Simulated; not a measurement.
The calculation's input:

```
crystal:
  lattice:
    - [1.7899889555, 1.0334506068, 6.321570767]
    - [-1.7899889555, 1.0334506068, 6.321570767]
    - [0.0, -2.066901209, 6.3215707677]
  atoms:
    - { symbol: Ga, position: [0.7436200671, 0.7436200671, 0.7436200671] }
    - { symbol: Ga, position: [0.2563799329, 0.2563799329, 0.2563799329] }
    - { symbol: As, position: [0.5, 0.5, 0.5] }
    - { symbol: P, position: [0.0, 0.0, 0.0] }
kpoints:
  mp_grid: { grid: [8, 8, 8] }
hamiltonian:
  xc: r2scan
  dispersion: rvv10
scf:
  occupations: { method: fermi_dirac, width: 0.03 }
relax:
  f_tol: 0.01
  cell: {}
  max_steps: 120
output:
  write_density: true
  write_potential: true
  elf: true
  volumetric_format: npy
```

Command:

```sh
dft run input.yaml --threads 2 --pin off --max-ram 29491MiB --backend cpu --events-out ev --progress --plain --runs-dir out
```

Below, planes, directions and counts refer to the conventional cell (a = 3.65 Å, b = 3.65 Å, c = 18.31 Å, α = 90.00°, β = 90.00°, γ = 120.00°).

The fields are those of the relaxed geometry.

Space group R-3m; a cell that goes back to a database of computed crystals (as listed there, or changed since), not necessarily the ambient phase; started from the Ca2NCl-166 prototype, which need not be the ambient phase.

Theory: DFT, r2SCAN+rVV10, plane waves, PAW.

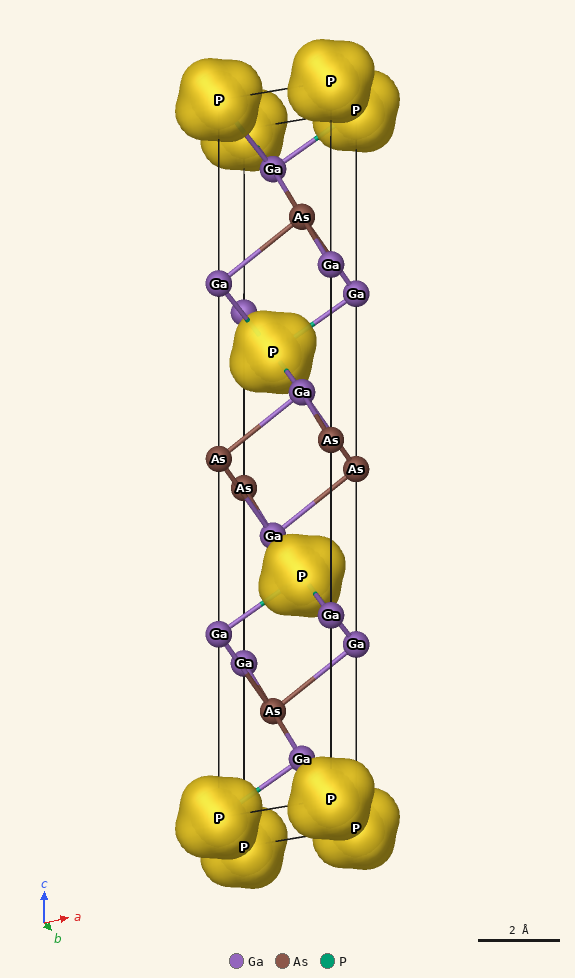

Ga2AsP. Isosurface of the ELF at 0.75 (yellow), seen at an oblique angle. Only the valence region is drawn (cores and ρ < 0.01 e/Å³ removed). Sticks mark near contacts.

In a PAW calculation such maps are meaningful between the atoms, not at the nuclei.

> Identify the bonds, lone pairs and shells in this picture.

At this value the surface marks out three regions wrapped around P (the valence shell of each), counted in one cell of 12 atoms. Regions shared between cells count once. Along the contacts the grid gives the following. Ga–P (2.55 Å): the ELF peaks at about 0.85 in the valence shell of P, 0.9 Å from its nucleus, and is about 0.65 at the midpoint. Ga–As (2.66 Å): the ELF is about 0.60 at the midpoint.

Time and hardware: the r2SCAN+rVV10 relaxation behind this (4 atoms in its input) took 49 s of wall time on 2 threads of AMD EPYC 7R13 (Zen 3), with a peak memory of 0.88 GiB. The host was shared, and the program was a development build.
